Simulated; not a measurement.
**Geometry relaxation, with input and output: BP**

BP (P6₃mc, 4 atoms in the cell), computed with DFT PBE, scalar-relativistic, plane waves, PAW, no spin polarisation.

The structure was built on a prototype by a generator; it need not be a known phase. Figures and captions count atoms from 1; the log counts them from 0 in places.

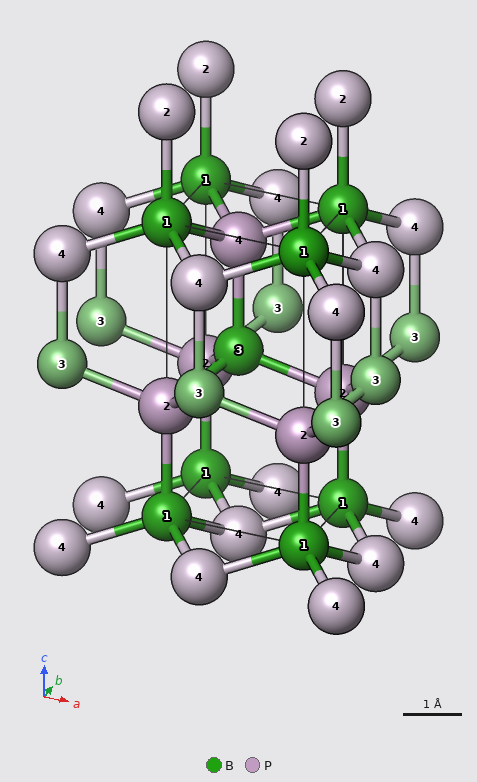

Figure 1. The structure as given in the input (ball-and-stick view of the cell of the calculation, seen slightly off an axis; neighbours outside the cell are drawn fainter; atoms are numbered from 1 in the order of the input).

### The input
```yaml
crystal:
  lattice:
    - [3.208851, 0.0, 0.0]
    - [-1.604425, 2.778946, 0.0]
    - [0.0, 0.0, 5.240031]
  atoms:
    - { symbol: B, position: [0.0, 0.0, 0.0] }
    - { symbol: P, position: [0.0, 0.0, 0.375] }
    - { symbol: B, position: [0.33333333, 0.66666667, 0.5] }
    - { symbol: P, position: [0.33333333, 0.66666667, 0.875] }
basis:
  ecutwfc: 420
kpoints:
  mp_grid: { grid: [12, 12, 6] }
hamiltonian:
  xc: pbe
scf:
  occupations: { method: gaussian, width: 0.02 }
output:
  forces: true
  stress: true
  eigenvalues: true
  write_density: true
  write_potential: true
  elf: true
  volumetric_format: npy
relax:
  adjacent_minimum: "off"
  f_tol: 0.005
  max_steps: 80
  cell: { stress_tol: 0.05 }
```

Run on 1 thread of Intel Xeon @ 2.50GHz (Skylake/Cascade Lake), 189 GiB of memory available, shared host.

Command:
```bash
dft run input.yaml --threads 1 --pin off --max-ram 2560MiB --backend cpu --events-out ev --progress --plain --runs-dir out
```

### The program's output
```
Engine: dft, x86_64-unknown-linux-gnu
Pseudopotentials: kind: paw
Pseudopotential: B, paw, valence charge 3, recommended cutoff 420 eV (normal), B.paw
Pseudopotential: P, paw, valence charge 5, recommended cutoff 420 eV (normal), P.paw
Functional definition: PBE
  parameter kappa = 0.804
  parameter beta = 0.06672455060314922
  exchange = pbe_x(kappa = kappa, mu = beta*pi^2/3)
  correlation = pbe_c(beta = beta)
Crystal: 4 atoms, lattice volume = 46.727 Å³
Basis set: ecut = 420 eV, 941 PW (Γ), exchange–correlation on 48×48×72 points (8 copies of the dense FFT grid, shifted against one another)
Bands: 12, of which v1, the nominal top of the filled ones, is band 8 counted from 1 (7 counted from 0)
Symmetry: 12 space group operations
Space group: P63mc (ITA 186), of the structure as read, at distance tolerance 3.6e-5 Å
k-points: 76 of 864 (time reversal used)
Non-local potential: B, projectors of the file, l = 0: 2, l = 1: 2, l = 2: 1
Non-local potential: P, projectors of the file, l = 0: 2, l = 1: 2, l = 2: 2
PAW form: soft (Blöchl's): semilocal exchange-correlation on the pseudo side does not see the compensation charge
PAW one-centre angular grid: B, 110 points (default); XC on 64 Gauss nodes
PAW one-centre angular grid: P, 110 points (default); XC on 64 Gauss nodes
Initial density: superposition of atomic densities (neutral atoms: chi_scale 0, normalization atom), corrected by the library's trained network
Initial wavefunctions: pseudopotential atomic-orbital guess
Functional: x = pbe(κ = 0.804, μ = 0.2195149727645171), c = pbe(β = 0.06672455060314922)
SCF iter   1: F=—  HF=-1824.838935 eV  |F-HF|=—  |Δ(HF+E_count)|=         —  Δρ=1.56e-3  dr2=6.50e-4  ethr=1.77e-3  ⟨swp⟩=6.3  Hψ=6731  notcnv=0
preconditioner: auto → none  [insulator: Δε(μ)=1.085 eV  Ē_g=10.716 eV  σ=0.020 eV  W_gap=1.00  n_scr=8 (ndim 8)  ℏωp=21.7 eV  f_vac=0.000  D(μ)=0.00/eV (n_scr^D=0)  ε∞_Penn≈5.1]
SCF iter   2: F=—  HF=-1824.839447 eV  |F-HF|=—  |Δ(HF+E_count)|=   5.11e-4  Δρ=7.47e-4  dr2=1.51e-4  ethr=4.06e-6  ⟨swp⟩=2.1  Hψ=2266  notcnv=0
SCF iter   3: F=—  HF=-1824.839478 eV  |F-HF|=—  |Δ(HF+E_count)|=   3.12e-5  Δρ=2.97e-4  dr2=1.74e-5  ethr=9.45e-7  ⟨swp⟩=2.5  Hψ=1501  notcnv=0
SCF iter   4: F=—  HF=-1824.839494 eV  |F-HF|=—  |Δ(HF+E_count)|=   1.57e-5  Δρ=6.84e-5  dr2=1.62e-6  ethr=1.09e-7  ⟨swp⟩=2.0  Hψ=1506  notcnv=0
iter 5 did not close the SCF: its close was put off for the readings that it lacked (scf_convergence_deferred on its scf_iter line)
SCF iter   5: F=-1824.839494 eV  HF=-1824.839494 eV  |F-HF|=6.25e-9  |Δ(HF+E_count)|=   4.58e-7  Δρ=6.23e-6  dr2=1.82e-8  ethr=1.01e-8  ⟨swp⟩=2.0  Hψ=1448  notcnv=0
SCF iter   6: F=-1824.839494 eV  HF=-1824.839494 eV  |F-HF|=6.37e-11  |Δ(HF+E_count)|=   3.63e-9  Δρ=8.60e-7  dr2=3.37e-10  ethr=1.14e-10  ⟨swp⟩=6.2  Hψ=6321  notcnv=0
SCF 1 converged in 6 iterations: F = -1824.839494 eV  dr2 = 3.37e-10
  greatest PAW one-centre occupation: 0.775 electrons in one spin orbital (limit 2), on the P atom at site 3 (counted from 0), in its partial waves of l = 0
relax step   1: F+E_penalty+E_count = -1824.83949406 eV  Δ(F+E_penalty+E_count) = +0.000e0 eV  max|allowed force component| = 4.448e-2 eV/Å  Δτ_max = 0.0000 Å  P = +1.192 GPa  Ω = 46.727 Å³  (6 SCF iters, dr2 threshold 1.00e-7 eV, accepted)
Crystal: 4 atoms, lattice volume = 46.905 Å³
Basis set: ecut = 420 eV, 929 PW (Γ), exchange–correlation on 48×48×72 points (8 copies of the dense FFT grid, shifted against one another)
Initial density: handed on by an earlier stage of this run
Initial wavefunctions: those handed on with the density
iter 1 solved again at ethr=1.58e-5 eV; its pass at ethr=3.10e-3 eV (dr2=2.53e-3 eV) is discarded
SCF iter   1: F=—  HF=-1824.843534 eV  |F-HF|=—  |Δ(HF+E_count)|=         —  Δρ=2.49e-3  dr2=2.56e-3  ethr=1.58e-5  ⟨swp⟩=2.0  Hψ=8091  notcnv=0
preconditioner: auto → none  [insulator: Δε(μ)=0.892 eV  Ē_g=10.693 eV  σ=0.020 eV  W_gap=1.00  n_scr=8 (ndim 8)  ℏωp=21.7 eV  f_vac=0.000  D(μ)=0.00/eV (n_scr^D=0)  ε∞_Penn≈5.1]
SCF iter   2: F=—  HF=-1824.842836 eV  |F-HF|=—  |Δ(HF+E_count)|=   6.98e-4  Δρ=9.62e-4  dr2=2.38e-4  ethr=1.58e-5  ⟨swp⟩=2.6  Hψ=1642  notcnv=0
SCF iter   3: F=—  HF=-1824.842853 eV  |F-HF|=—  |Δ(HF+E_count)|=   1.72e-5  Δρ=2.69e-4  dr2=1.60e-5  ethr=1.48e-6  ⟨swp⟩=2.6  Hψ=1492  notcnv=0
SCF iter   4: F=—  HF=-1824.842858 eV  |F-HF|=—  |Δ(HF+E_count)|=   5.04e-6  Δρ=8.86e-5  dr2=1.33e-6  ethr=1.00e-7  ⟨swp⟩=2.8  Hψ=1553  notcnv=0
SCF iter   5: F=-1824.842859 eV  HF=-1824.842859 eV  |F-HF|=1.46e-8  |Δ(HF+E_count)|=   1.15e-6  Δρ=8.03e-6  dr2=1.33e-8  ethr=2.50e-9  ⟨swp⟩=10.8  Hψ=7275  notcnv=0
SCF 2 converged in 5 iterations: F = -1824.842859 eV  dr2 = 1.33e-8
  greatest PAW one-centre occupation: 0.774 electrons in one spin orbital (limit 2), on the P atom at site 3 (counted from 0), in its partial waves of l = 0
relax step   2: F+E_penalty+E_count = -1824.84285918 eV  Δ(F+E_penalty+E_count) = -3.365e-3 eV  max|allowed force component| = 2.790e-1 eV/Å  Δτ_max = 0.0111 Å  P = +0.383 GPa  Ω = 46.905 Å³  energy of the carried Pulay correction = -1.469e-4 eV  (5 SCF iters, dr2 threshold 4.00e-7 eV, accepted)
Crystal: 4 atoms, lattice volume = 46.934 Å³
Basis set: ecut = 420 eV, 917 PW (Γ), exchange–correlation on 48×48×72 points (8 copies of the dense FFT grid, shifted against one another)
iter 1 solved again at ethr=1.54e-6 eV; its pass at ethr=3.10e-3 eV (dr2=2.47e-4 eV) is discarded
SCF iter   1: F=—  HF=-1824.849459 eV  |F-HF|=—  |Δ(HF+E_count)|=         —  Δρ=9.13e-4  dr2=2.95e-4  ethr=1.54e-6  ⟨swp⟩=2.0  Hψ=7781  notcnv=0
preconditioner: auto → none  [insulator: Δε(μ)=1.005 eV  Ē_g=10.694 eV  σ=0.020 eV  W_gap=1.00  n_scr=8 (ndim 8)  ℏωp=21.7 eV  f_vac=0.000  D(μ)=0.00/eV (n_scr^D=0)  ε∞_Penn≈5.1]
SCF iter   2: F=—  HF=-1824.849403 eV  |F-HF|=—  |Δ(HF+E_count)|=   5.57e-5  Δρ=3.91e-4  dr2=3.26e-5  ethr=1.54e-6  ⟨swp⟩=2.6  Hψ=1539  notcnv=0
SCF iter   3: F=—  HF=-1824.849411 eV  |F-HF|=—  |Δ(HF+E_count)|=   8.06e-6  Δρ=8.76e-5  dr2=1.07e-6  ethr=2.03e-7  ⟨swp⟩=2.2  Hψ=1525  notcnv=0
SCF iter   4: F=-1824.849412 eV  HF=-1824.849412 eV  |F-HF|=1.69e-9  |Δ(HF+E_count)|=   1.05e-6  Δρ=4.11e-6  dr2=5.38e-9  ethr=2.50e-9  ⟨swp⟩=10.6  Hψ=7188  notcnv=0
SCF 3 converged in 4 iterations: F = -1824.849412 eV  dr2 = 5.38e-9
relax step   3: F+E_penalty+E_count = -1824.84941230 eV  Δ(F+E_penalty+E_count) = -6.553e-3 eV  max|allowed force component| = 1.126e-1 eV/Å  Δτ_max = 0.0063 Å  P = +0.359 GPa  Ω = 46.934 Å³  energy of the carried Pulay correction = -1.702e-4 eV  (4 SCF iters, dr2 threshold 4.00e-7 eV, accepted)
Crystal: 4 atoms, lattice volume = 47.050 Å³
iter 1 solved again at ethr=1.29e-6 eV; its pass at ethr=3.10e-3 eV (dr2=2.07e-4 eV) is discarded
SCF iter   1: F=—  HF=-1824.850257 eV  |F-HF|=—  |Δ(HF+E_count)|=         —  Δρ=7.38e-4  dr2=2.35e-4  ethr=1.29e-6  ⟨swp⟩=2.8  Hψ=7526  notcnv=0
preconditioner: auto → none  [insulator: Δε(μ)=1.079 eV  Ē_g=10.680 eV  σ=0.020 eV  W_gap=1.00  n_scr=8 (ndim 8)  ℏωp=21.7 eV  f_vac=0.000  D(μ)=0.00/eV (n_scr^D=0)  ε∞_Penn≈5.1]
SCF iter   2: F=—  HF=-1824.850189 eV  |F-HF|=—  |Δ(HF+E_count)|=   6.82e-5  Δρ=2.66e-4  dr2=2.15e-5  ethr=1.29e-6  ⟨swp⟩=2.4  Hψ=1436  notcnv=0
SCF iter   3: F=—  HF=-1824.850186 eV  |F-HF|=—  |Δ(HF+E_count)|=   2.81e-6  Δρ=8.13e-5  dr2=2.03e-6  ethr=1.35e-7  ⟨swp⟩=2.5  Hψ=1534  notcnv=0
SCF iter   4: F=-1824.850186 eV  HF=-1824.850186 eV  |F-HF|=1.79e-8  |Δ(HF+E_count)|=   2.78e-8  Δρ=1.83e-5  dr2=8.57e-8  ethr=2.50e-9  ⟨swp⟩=10.9  Hψ=7384  notcnv=0
SCF 4 converged in 4 iterations: F = -1824.850186 eV  dr2 = 8.57e-8
  greatest PAW one-centre occupation: 0.774 electrons in one spin orbital (limit 2), on the P atom at site 1 (counted from 0), in its partial waves of l = 0
relax step   4: F+E_penalty+E_count = -1824.85018582 eV  Δ(F+E_penalty+E_count) = -7.735e-4 eV  max|allowed force component| = 1.185e-3 eV/Å  Δτ_max = 0.0028 Å  P = -0.035 GPa  Ω = 47.050 Å³  energy of the carried Pulay correction = -2.656e-4 eV  (4 SCF iters, dr2 threshold 4.00e-7 eV, accepted)
Initial wavefunctions: pseudopotential atomic-orbital guess (no wavefunctions were taken with the density)
iter 1 solved again at ethr=3.58e-7 eV; its pass at ethr=3.10e-3 eV (dr2=5.74e-5 eV) is discarded
SCF iter   1: F=—  HF=-1824.850485 eV  |F-HF|=—  |Δ(HF+E_count)|=         —  Δρ=3.77e-5  dr2=1.45e-7  ethr=3.58e-7  ⟨swp⟩=3.2  Hψ=9500  notcnv=0
preconditioner: auto → none  [insulator: Δε(μ)=1.077 eV  Ē_g=10.681 eV  σ=0.020 eV  W_gap=1.00  n_scr=8 (ndim 8)  ℏωp=21.7 eV  f_vac=0.000  D(μ)=0.00/eV (n_scr^D=0)  ε∞_Penn≈5.1]
SCF iter   2: F=—  HF=-1824.850485 eV  |F-HF|=—  |Δ(HF+E_count)|=   2.61e-7  Δρ=1.91e-5  dr2=3.46e-8  ethr=9.06e-10  ⟨swp⟩=2.5  Hψ=1541  notcnv=0
SCF iter   3: F=—  HF=-1824.850485 eV  |F-HF|=—  |Δ(HF+E_count)|=   9.79e-8  Δρ=2.38e-6  dr2=2.51e-9  ethr=2.16e-10  ⟨swp⟩=2.6  Hψ=1524  notcnv=0
SCF iter   4: F=-1824.850485 eV  HF=-1824.850485 eV  |F-HF|=5.46e-12  |Δ(HF+E_count)|=  1.60e-10  Δρ=3.08e-7  dr2=3.14e-11  ethr=1.00e-12  ⟨swp⟩=5.8  Hψ=5882  notcnv=0
SCF 5 converged in 4 iterations: F = -1824.850485 eV  dr2 = 3.14e-11
relax step   5: F+E_penalty+E_count = -1824.85048509 eV  Δ(F+E_penalty+E_count) = -2.993e-4 eV  max|allowed force component| = 1.262e-3 eV/Å  Δτ_max = 0.0000 Å  P = -0.026 GPa  Ω = 47.050 Å³  stress off target by 2.79e-2 GPa  SCF on the basis re-selected at this cell (its energy is not comparable with the rows above)  (4 SCF iters)
```

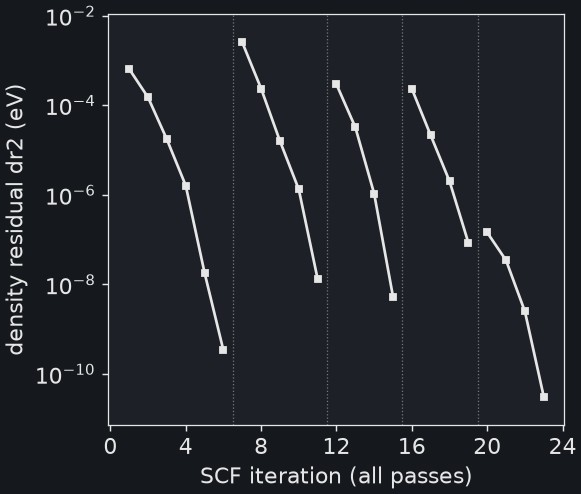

Figure 2. Convergence of the self-consistent field: density residual dr2 against the SCF iteration. The dotted lines part the SCF passes of the relaxation: geometry steps, rejected trials and re-solves on a re-selected basis. The 5 passes take 4 to 6 iterations each, 23 in all.

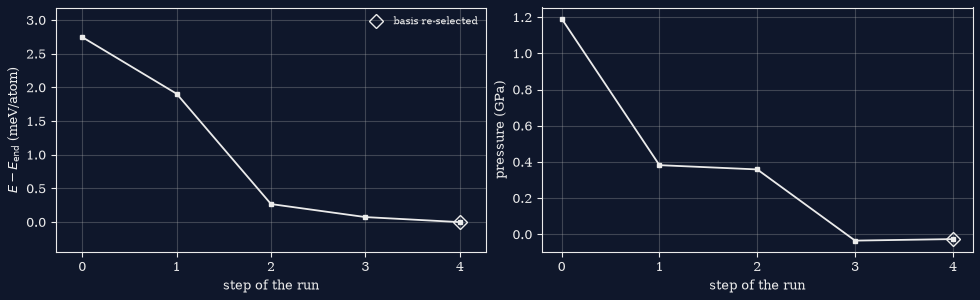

Figure 3. Progress of the relaxation, step by step (the first geometry is step 0 here and step 1 in the log).

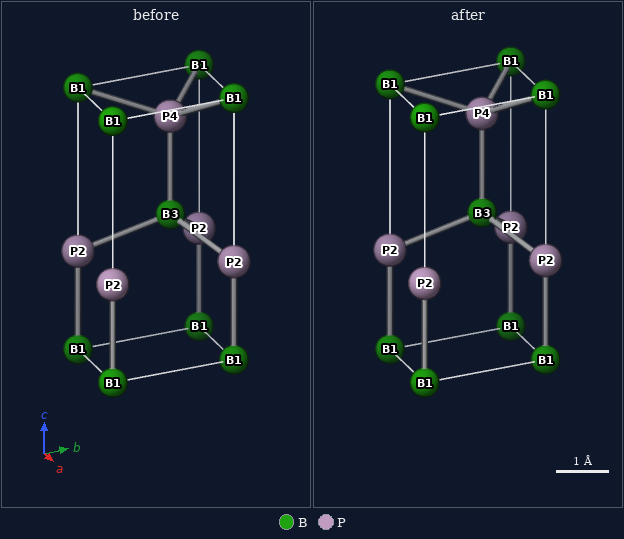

Figure 4. Before (left) and after (right) the relaxation, at one scale (ball-and-stick view of the cell of the calculation, seen slightly off an axis). The atoms keep their places relative to the cell (all moves are under 0.005 Å). The volume changes by +0.7 %, with a = b 3.209 → 3.200 Å (−0.3 %), c 5.240 → 5.306 Å (+1.3 %). Distances before and after: B1–P2 1.965 → 1.986 Å. The space group stays P6_3mc (No. 186). The energy falls by 2.7 meV per atom in 3 geometry steps. The largest force component goes from 0.044 to 0.0013 eV/Å. The pressure goes from 1.19 to −0.03 GPa. A last SCF at the same geometry on a re-selected plane-wave basis shifts the energy by −0.1 meV per atom. (Atoms are counted from 1 in the order of the input.)

```
basis re-selected at this cell: Δ(F+E_penalty+E_count) = -2.993e-4 eV, ΔP = +0.008 GPa vs the last step (what re-selecting the basis moved, of the pressure what is left beyond the Pulay correction that the steps carried, after the strain that the cell walked since its last selection, with what the two solves' SCF thresholds leave and, on support functions, any second-order correction that the steps lacked; it is no measure of the basis error at this ecutwfc). This SCF's stress stands 2.79e-2 GPa from its target on what of the cell is left free (relax.cell.stress_tol is 5.00e-2 GPa) and its largest allowed force component is 1.26e-3 eV/Å (relax.f_tol is 5.00e-3 eV/Å): within both
SCF converged after 4 iterations
Free energy (F): -1824.850485 eV
Harris-Foulkes:  -1824.850485 eV  (|F-HF|=5.46e-12)
Internal energy: -1824.850485 eV  (E = F + TS)
E sigma→0 (E₀):  -1824.850485 eV
Fermi energy:    10.007509 eV
--- Per-component energies (eV) ---
  E_band       = 43.294935
  E_kinetic    = 242.713750
  E_local      = -138.078623  (includes V_loc(G=0)·N_el)
  E_nonlocal   = 89.934615
  E_hartree    = 34.937926
  E_xc         = -189.487942
  E_vxc        = -200.768751  (∫ρ·V_xc dr)
  E_paw        = -1295.886528  (= ΣΔE_a)
  E_vpaw       = -20.381917  (= ΣTr[D̂ρ^β])
  E_aug_tail   = 0.000001  (compensation charges beyond the density's cutoff)
  E_ewald      = -568.983684
  E_smearing   = -0.000000  (= −TS)
  E_closure    = -0.000000  (closes the sum)
  Σ components = -1824.850485   (vs F -1824.850485, Δ=0.00e0)
--- Forces (eV/Å), atoms counted from 1 ---
  atom   1  B      0.00000000     0.00000000     0.00126118
  atom   2  P     -0.00000000     0.00000000    -0.00126241
  atom   3  B      0.00000000    -0.00000000     0.00126118
  atom   4  P      0.00000000    -0.00000000    -0.00126241
  max |Σ_I F_I| component: 2.45e-6 eV/Å
--- Stress (GPa, compression-positive) ---
       -0.027854      -0.000000      -0.000000
       -0.000000      -0.027854      -0.000000
       -0.000000      -0.000000      -0.022614
  P = ⅓ Tr σ = -0.0261 GPa (-0.261 kbar)
--- Band table (eV; the first three rows and the last of 76) ---
  k-point 0: bands = ["-6.2397", "-3.0345", "0.1744", "7.3649", "7.3649", "9.0427", "9.4689", "9.4689", "12.2089", "12.2089", "12.6205", "12.6673"]
  k-point 1: bands = ["-6.1177", "-3.5171", "0.8812", "7.4621", "7.4621", "8.0973", "9.2377", "9.2377", "12.4280", "12.4280", "12.6865", "13.0413"]
  k-point 2: bands = ["-5.7549", "-4.3788", "2.4068", "6.2446", "7.7458", "7.7458", "8.7289", "8.7289", "12.8712", "12.9476", "12.9476", "13.2717"]
  k-point 75: bands = ["-1.6424", "-1.6424", "0.7987", "0.7987", "3.0588", "3.0588", "6.6409", "6.6409", "12.5994", "12.5994", "14.3592", "14.3592"]
--- Relaxed structure (4 steps of the walk, 4 accepted, 1 SCFs on fresh bases) ---
  F+E_penalty+E_count = -1824.85048509 eV   max|allowed force component| = 1.262e-3 eV/Å   (the final SCF, on the basis selected at the relaxed cell)
  cell:  # Å, volume = 47.0503 Å³
    - [3.1999359949763932, -2.878731465939626e-7, 1.1438728810580517e-34]
    - [-1.5999677481827386, 2.7712260060703637, -5.525048991928826e-34]
    - [1.8679356509602166e-34, -9.339678254801085e-34, 5.305778933524333]
  atoms:
    - { symbol: B, position: [3.2381505022763835e-17, -2.312964641528915e-17, 0.00036985010646738094] }
    - { symbol: P, position: [3.2381505022763835e-17, -2.312964641528915e-17, 0.37463014989353266] }
    - { symbol: B, position: [0.3333333333333334, 0.6666666666666667, 0.5003698501064674] }
    - { symbol: P, position: [0.3333333333333334, 0.6666666666666667, 0.8746301498935327] }
```

### Trajectory as extended XYZ (Å, eV, eV/Å), 5 frames, from step=1 to step=5
```
4
Lattice="3.2089 0.0000 0.0000 -1.6044 2.7789 0.0000 0.0000 0.0000 5.2400" Properties=species:S:1:pos:R:3:forces:R:3 step=1 energy=-1824.83949 pressure_GPa=1.19
B     0.0000    0.0000    0.0000    0.0000   0.0000  -0.0445
P     0.0000    0.0000    1.9650    0.0000   0.0000   0.0445
B     0.0000    1.8526    2.6200    0.0000   0.0000  -0.0445
P     0.0000    1.8526    4.5850    0.0000   0.0000   0.0445
4
Lattice="3.1875 0.0000 0.0000 -1.5937 2.7604 0.0000 0.0000 0.0000 5.3309" Properties=species:S:1:pos:R:3:forces:R:3 step=2 energy=-1824.84286 pressure_GPa=0.38
B     0.0000    0.0000    0.0113    0.0000   0.0000  -0.2790
P     0.0000    0.0000    1.9878    0.0000   0.0000   0.2790
B     0.0000    1.8403    2.6767    0.0000   0.0000  -0.2790
P     0.0000    1.8403    4.6532    0.0000   0.0000   0.2790
4
Lattice="3.1986 0.0000 0.0000 -1.5993 2.7701 0.0000 0.0000 0.0000 5.2969" Properties=species:S:1:pos:R:3:forces:R:3 step=3 energy=-1824.84941 pressure_GPa=0.36
B     0.0000    0.0000    0.0048    0.0000   0.0000  -0.1126
P     0.0000    0.0000    1.9815    0.0000   0.0000   0.1126
B     0.0000    1.8467    2.6533    0.0000   0.0000  -0.1126
P     0.0000    1.8467    4.6300    0.0000   0.0000   0.1126
4
Lattice="3.1999 0.0000 0.0000 -1.6000 2.7712 0.0000 0.0000 0.0000 5.3058" Properties=species:S:1:pos:R:3:forces:R:3 step=4 energy=-1824.85019 pressure_GPa=-0.03
B     0.0000    0.0000    0.0020    0.0000   0.0000   0.0012
P     0.0000    0.0000    1.9877    0.0000   0.0000  -0.0011
B     0.0000    1.8475    2.6549    0.0000   0.0000   0.0012
P     0.0000    1.8475    4.6406    0.0000   0.0000  -0.0011
4
Lattice="3.1999 0.0000 0.0000 -1.6000 2.7712 0.0000 0.0000 0.0000 5.3058" Properties=species:S:1:pos:R:3:forces:R:3 step=5 energy=-1824.85048 pressure_GPa=-0.03
B     0.0000    0.0000    0.0020    0.0000   0.0000   0.0013
P     0.0000    0.0000    1.9877    0.0000   0.0000  -0.0013
B     0.0000    1.8475    2.6549    0.0000   0.0000   0.0013
P     0.0000    1.8475    4.6406    0.0000   0.0000  -0.0013
```

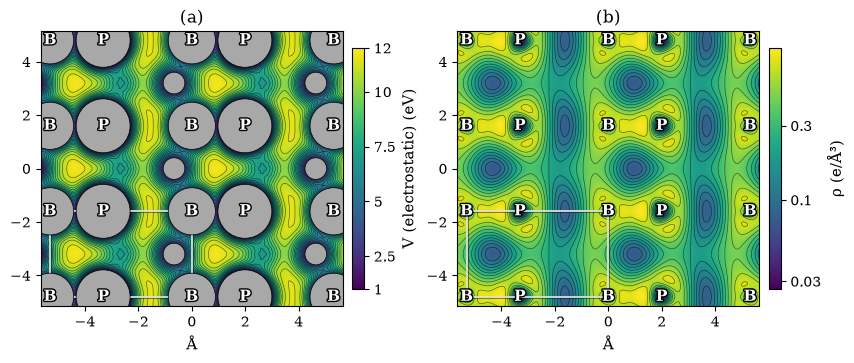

Figure 5. (a) electrostatic potential energy of an electron; (b) valence charge density (pseudo) on the (11̄0) plane of the conventional cell. Grey discs, where drawn, cover atomic cores. B–P (1.99 Å): the density is about 0.86 e/Å³ at the midpoint. Away from the nuclei the density in this plane falls to 0.07 e/Å³ at its lowest. Outside the cores the potential energy rises away from the atoms and is highest about 1.8 Å from the nearest atoms; outside the discs it spans about 10 eV, and its zero is arbitrary. The fields are those of the smooth PAW valence density.

### Results in brief

```csv
quantity,value
outcome,converged
space group (tolerance 0.01 Å),P6₃mc (186)
electrons treated,16
free energy,−1824.8505 eV
Fermi energy,10.008 eV
gap on the k-point mesh,1.08 eV
pressure,−0.03 GPa
final volume,47.05 Å³
largest force (length of the vector) at the end,0.001 eV/Å
final cell,"a = 3.200 Å, b = 3.200 Å, c = 5.306 Å, α = 90.00°, β = 90.00°, γ = 120.00°"
wall time,72 s
peak memory,0.38 GiB
```
